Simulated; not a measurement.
Single-point calculation, with input and output: PtS₂ (part 2 of 2)

The same run, continued: PtS₂ (R3m, 3 atoms in the cell); DFT, HSE06, plane waves, PAW, no spin polarisation; cutoff 420 eV, 4×4×4 k-mesh, Fermi–Dirac smearing of 0.02 eV. The structure was built on a prototype by a generator. The geometry comes from this level: r2scan-rvv10.

Geometry of the input (Å; fractional positions):
```
1.7391  1.0041  5.0959
-1.7391  1.0041  5.0959
0.0000  -2.0082  5.0959
Pt -0.0026  -0.0026  -0.0026
S  0.4256  0.4256  0.4256
S  0.2437  0.2437  0.2437
```

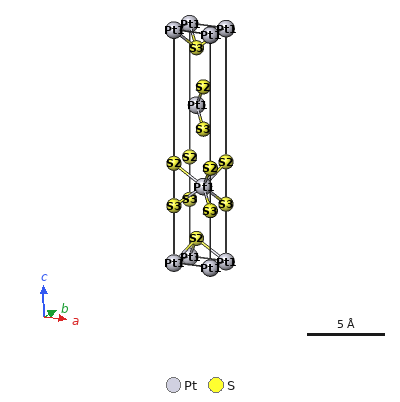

*The structure as given in the input (ball-and-stick view of the cell 3 times as large as that of the calculation, set on its symmetry axes, seen slightly off an axis; atoms are numbered from 1 in the order of the input).*

## Log, continued
```
SCF iter   1: F=—  HF=-14329.413789 eV  |F-HF|=—  |Δ(HF+E_count)|=         —  Δρ=1.01e-4  dr2=7.38e-6  ethr=1.75e-6  ⟨swp⟩=3.6  Hψ=605  notcnv=0
preconditioner: auto → none  [insulator: Δε(μ)=0.133 eV  Ē_g=10.444 eV  σ=0.020 eV  W_gap=0.83  n_scr=16 (ndim 8)  ℏωp=23.8 eV  f_vac=0.006  D(μ)=1.36/eV (n_scr^D=8)]
SCF iter   2: F=—  HF=-14329.413791 eV  |F-HF|=—  |Δ(HF+E_count)|=   1.92e-6  Δρ=9.50e-5  dr2=8.42e-6  ethr=2.43e-8  ⟨swp⟩=3.6  Hψ=566  notcnv=0
SCF iter   3: F=—  HF=-14329.413790 eV  |F-HF|=—  |Δ(HF+E_count)|=   1.09e-6  Δρ=3.71e-5  dr2=4.16e-7  ethr=2.43e-8  ⟨swp⟩=2.9  Hψ=480  notcnv=0
SCF iter   4: F=—  HF=-14329.413790 eV  |F-HF|=—  |Δ(HF+E_count)|=   1.28e-7  Δρ=1.11e-5  dr2=1.12e-7  ethr=1.34e-9  ⟨swp⟩=3.4  Hψ=584  notcnv=0  defer=1
SCF iter   5: F=—  HF=-14329.413790 eV  |F-HF|=—  |Δ(HF+E_count)|=   4.74e-9  Δρ=5.90e-6  dr2=5.03e-8  ethr=3.51e-10  ⟨swp⟩=3.2  Hψ=513  notcnv=0
SCF iter   6: F=—  HF=-14329.413790 eV  |F-HF|=—  |Δ(HF+E_count)|=   6.68e-9  Δρ=3.04e-6  dr2=6.92e-9  ethr=1.56e-10  ⟨swp⟩=3.1  Hψ=497  notcnv=0  defer=1
SCF iter   7: F=-14329.413790 eV  HF=-14329.413790 eV  |F-HF|=3.22e-10  |Δ(HF+E_count)|=  9.09e-12  Δρ=1.05e-6  dr2=7.33e-10  ethr=2.14e-11  ⟨swp⟩=3.5  Hψ=599  notcnv=0
SCF 3 converged in 7 iterations: F = -14329.413790 eV  dr2 = 7.33e-10
  Residual-converged pass: ⟨swp⟩=3.5  Hψ=646  notcnv=0  max |occ|·‖R‖ = 2.6e-7 eV (tolerance 2.7e-7 eV)  dr2=7.39e-10  dr2_onsite=3.28e-11  max |Δocc| = 1.1e-13
hybrid outer 2: dexx = +1.475e-6 eV, tail = 5.92e-8 eV, Δε = 2.21e-3 eV (about 7.49e-5 eV left of the loop's levels), ΔF = 7.03e-3 eV/Å (tail 1.14e-3)
Exchange kernel: α = 0.2500, screened, ω = 0.2079 Å⁻¹, Wigner–Seitz truncation, v(0) = 1019.2402 eV·Å³, q-mesh 4×4×4, nearest image of the exchange supercell L = 13.91 Å, pair-density grid 20×36×20, without the augmentation charges, whose exchange is taken in its separable form by FFT convolution over the k-point mesh (the finest that the files' search goes to), smooth part of the exact exchange by density-matrix convolution
Frozen-core exchange: fock
SCF iter   1: F=—  HF=-14329.413790 eV  |F-HF|=—  |Δ(HF+E_count)|=         —  Δρ=7.22e-6  dr2=9.92e-9  ethr=9.87e-10  ⟨swp⟩=4.8  Hψ=614  notcnv=0
preconditioner: auto → none  [insulator: Δε(μ)=0.133 eV  Ē_g=10.444 eV  σ=0.020 eV  W_gap=0.83  n_scr=16 (ndim 8)  ℏωp=23.8 eV  f_vac=0.007  D(μ)=1.36/eV (n_scr^D=8)]
SCF iter   2: F=—  HF=-14329.413790 eV  |F-HF|=—  |Δ(HF+E_count)|=   7.40e-9  Δρ=4.49e-6  dr2=6.60e-9  ethr=2.78e-11  ⟨swp⟩=3.1  Hψ=555  notcnv=0
SCF iter   3: F=—  HF=-14329.413790 eV  |F-HF|=—  |Δ(HF+E_count)|=  3.84e-10  Δρ=3.13e-6  dr2=2.83e-9  ethr=2.05e-11  ⟨swp⟩=3.3  Hψ=510  notcnv=0
SCF iter   4: F=-14329.413790 eV  HF=-14329.413790 eV  |F-HF|=1.91e-10  |Δ(HF+E_count)|=  5.55e-10  Δρ=7.52e-7  dr2=2.37e-10  ethr=8.59e-12  ⟨swp⟩=2.0  Hψ=444  notcnv=0
SCF 4 converged in 4 iterations: F = -14329.413790 eV  dr2 = 2.37e-10
  Residual-converged pass: ⟨swp⟩=3.5  Hψ=623  notcnv=0  max |occ|·‖R‖ = 2.7e-7 eV (tolerance 2.7e-7 eV)  dr2=2.32e-10  dr2_onsite=5.46e-12  max |Δocc| = 2.8e-13
```

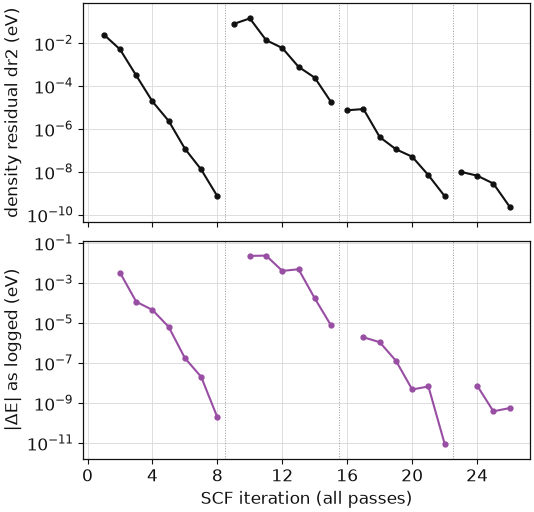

*Convergence of the self-consistent field: density residual dr2 and size of the energy change against the SCF iteration. The run starts with a semilocal functional; after that each stretch between dotted lines is one SCF of the hybrid functional between two exact rebuilds of the exchange operator by the outer loop. Early passes are stopped at a loose threshold.*

The passes take 8, 7, 7 and 4 iterations.

```
hybrid outer 3: dexx = +7.762e-9 eV, tail = 5.40e-10 eV, Δε = 1.96e-4 eV (about 2.01e-5 eV left of the loop's levels), ΔF = 1.16e-4 eV/Å (tail 3.38e-4)
hybrid SCF converged: 3 outer / 18 inner (+8 warm-up), last move |dexx| = 7.76e-9 eV, tail = 5.40e-10 eV
Stability not checked: this state was not tested for a lower state beside it, because the functional holds exact exchange (a hybrid, or Hartree-Fock), whose exchange loop this test does not read (fock_operator; see scf.lower_state_search)
Free energy (F): -14329.413790 eV
Frozen-core exchange: fock
Harris-Foulkes:  -14329.413790 eV  (|F-HF|=1.91e-10)
Internal energy: -14329.411933 eV  (E = F + TS)
E sigma→0 (E₀):  -14329.412862 eV
Entropy (-TS):   -0.001857 eV (-0.619 meV/atom)
Fermi energy:    11.601273 eV
--- Per-component energies (eV) ---
  E_band       = -348.573889
  E_kinetic    = 847.248223
  E_local      = -2893.228104  (includes V_loc(G=0)·N_el)
  E_nonlocal   = 258.815910
  E_hartree    = 1134.694534
  E_xc         = -363.033257
  E_vxc        = -378.366941  (∫ρ·V_xc dr)
  E_exx        = -85.603660  (= α·E_x^exact, valence–valence)
  E_paw        = -10662.260003  (= ΣΔE_a)
  E_vpaw       = -281.225307  (= ΣTr[D̂ρ^β])
  E_aug_tail   = 0.000211  (compensation charges beyond the density's cutoff)
  E_ewald      = -2563.831297
  E_core_change = -2.214490  (= ΣΔE_core)
  E_smearing   = -0.001857  (= −TS)
  E_closure    = -0.000000  (closes the sum)
  Σ components = -14329.413790   (vs F -14329.413790, Δ=0.00e0)
--- Forces (eV/Å), atoms counted from 1 ---
  atom   1  Pt     0.00000000     0.00000000    -0.21484145
  atom   2  S     -0.00000000     0.00000000    -0.24478888
  atom   3  S      0.00000000    -0.00000000     0.45962385
  max |Σ_I F_I| component: 6.48e-6 eV/Å
--- Stress (GPa, compression-positive) ---
       -0.647925      -0.000000      -0.000000
       -0.000000      -0.647925       0.000000
       -0.000000       0.000000      -1.760854
  P = ⅓ Tr σ = -1.0189 GPa (-10.189 kbar)
--- Band table (eV; the first three rows and the last of 13) ---
  k-point 0: bands = ["-92.1882", "-45.3517", "-44.9859", "-44.9859", "-6.0603", "-2.6400", "2.6000", "4.9444", "4.9444", "6.1169", "6.1169", "7.9156", "11.4004", "11.4004", "12.1300", "12.3332", "12.3332", "15.1872", "18.6192"]
  k-point 1: bands = ["-92.1879", "-45.3487", "-44.9999", "-44.9888", "-5.3588", "-2.6827", "3.1961", "4.5051", "5.3295", "5.8587", "5.9616", "7.3894", "9.1163", "10.2424", "11.0317", "12.1310", "13.4583", "17.1380", "18.4906"]
  k-point 2: bands = ["-92.1876", "-45.3463", "-45.0139", "-44.9919", "-4.4536", "-2.7377", "3.0520", "4.1681", "4.9301", "5.7823", "6.9564", "7.5266", "8.5492", "8.9396", "9.5774", "12.4608", "13.2460", "15.9871", "17.7893"]
  k-point 12: bands = ["-92.1882", "-45.3515", "-44.9862", "-44.9862", "-5.2759", "-4.2218", "4.7748", "4.8836", "4.8836", "6.2069", "6.2069", "8.2019", "9.1989", "11.5008", "11.5008", "12.2449", "12.2449", "15.6977", "19.3286"]
```

## File v_z.tsv
```
# z_ang	v_es[eV]	v_tot[eV]
# format = dft-planar-average/11
# xc	hse06
# density_cutoff_ev	1680
# datasets	Pt=:simpson_from_first_knot:soft:fock:shift=0	S=:simpson_from_first_knot:soft:fock:shift=0
# lattice	1.739139229	1.004092502	5.095870381
# lattice	-1.739139229	1.004092502	5.095870381
# lattice	0.000000000	-2.008185005	5.095870381
# sites	3
# site	78	0.000000000	0.000000000	-0.040139840
# site	16	0.000000000	-0.000000000	6.506381894
# site	16	0.000000000	-0.000000000	3.725498705
0.000000	2.458666e0	-7.354263e0
0.228220	1.550447e0	-8.557998e0
0.456441	1.032551e0	-9.303394e0
0.684661	9.862580e-1	-9.520502e0
0.912882	1.257376e0	-9.347253e0
1.141102	1.643755e0	-8.954018e0
1.369322	2.074801e0	-8.414653e0
1.597543	2.561135e0	-7.754603e0
1.825763	3.125403e0	-6.973653e0
2.053984	3.879433e0	-5.966438e0
2.282204	4.942558e0	-4.619345e0
2.510424	6.234788e0	-2.995670e0
2.738645	7.543080e0	-1.295941e0
2.966865	8.722205e0	2.817677e-1
3.195086	9.796735e0	1.692869e0
3.423306	1.078747e1	2.942264e0
3.651526	1.147171e1	3.798931e0
3.879747	1.148659e1	3.864157e0
4.107967	1.071700e1	3.001729e0
4.336188	9.401309e0	1.464524e0
4.564408	7.852437e0	-4.016293e-1
4.792628	6.290908e0	-2.341752e0
5.020849	4.857263e0	-4.184755e0
5.249069	3.586585e0	-5.861780e0
```

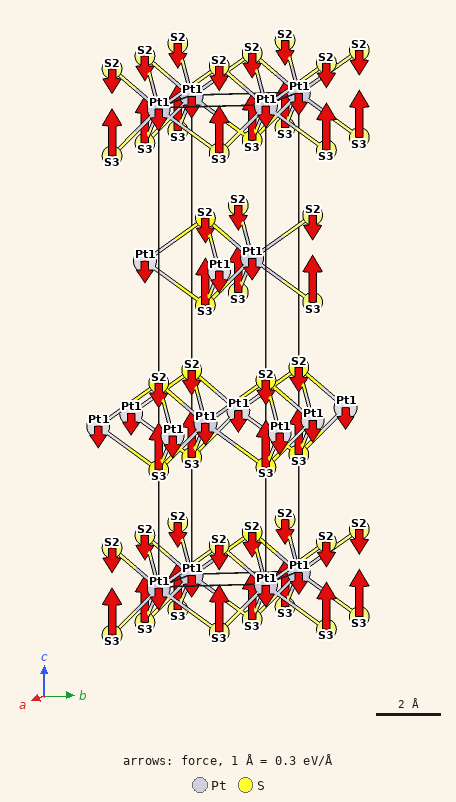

*Forces on the atoms as red arrows (ball-and-stick view of the cell 3 times as large as that of the calculation, set on its symmetry axes, seen slightly off an axis; neighbours outside the cell are drawn fainter; atoms are numbered from 1 in the order of the input).*

The largest act on S3 (0.46 eV/Å); S2 (0.24 eV/Å); Pt1 (0.21 eV/Å). 

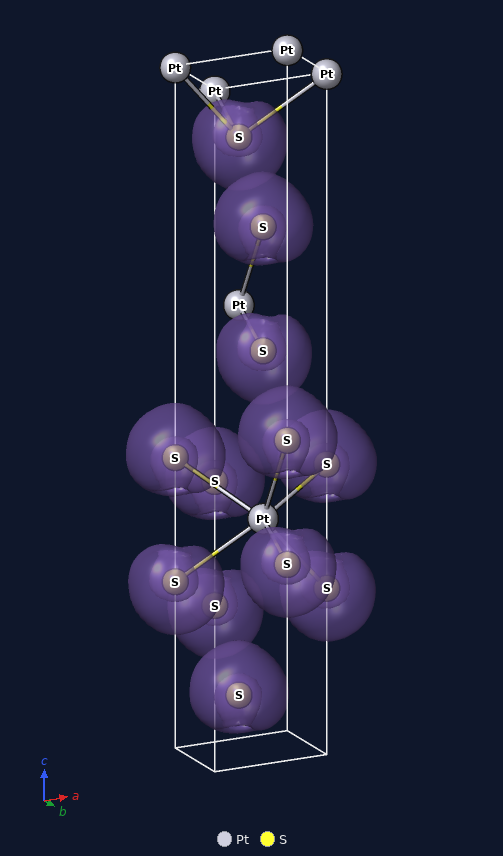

*Isosurface of the ELF at 0.7 (purple), seen at an oblique angle. Core shells and regions of very low density are left out. Sticks mark near contacts. The outline is the cell set on symmetry axes.*

Along the contacts the grid gives the following. Pt–S (2.41 Å): the ELF is about 0.45 at the midpoint. Pt–S (2.48 Å): the ELF is about 0.40 at the midpoint. The fields are those of the smooth PAW valence density.

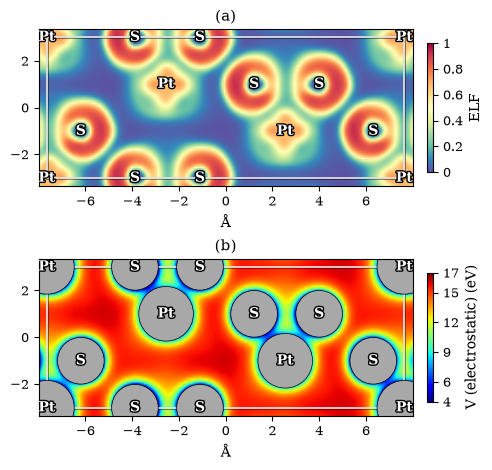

*(a) electron localisation function; (b) electrostatic potential energy of an electron on the (110) plane of the conventional cell. Grey discs, where drawn, cover atomic cores.*

The plane passes through Pt and S nuclei. Pt–S (2.41 Å): the ELF is about 0.45 at the midpoint. Pt–S (2.48 Å): the ELF is about 0.40 at the midpoint. The strong features right at Pt lie inside the PAW spheres (semicore, d or f shells) and say nothing about bonding. Outside the cores the potential energy rises away from the atoms and is highest about 2.2 Å from the nearest atoms; outside the discs it spans about 11 eV, and its zero is arbitrary.

## Results in brief

```tsv
quantity	value
outcome	converged
space group (tolerance 0.01 Å)	R3m (160)
electrons treated	30
free energy	−14329.4138 eV
Fermi energy	11.601 eV
band gap	none (metallic)
pressure	−1.02 GPa
largest force (length of the vector)	0.460 eV/Å
wall time	75 s (CPU time 1.8 min)
peak memory	0.88 GiB
```

## Remarks

The program warns: the exchange loop's threshold is looser than advised for the stress; the SCF threshold is looser than advised for the printed stress. Spin–orbit coupling is left out, which matters for Pt. The k-point mesh may be coarse for a cell of this size, so the results may not be converged.
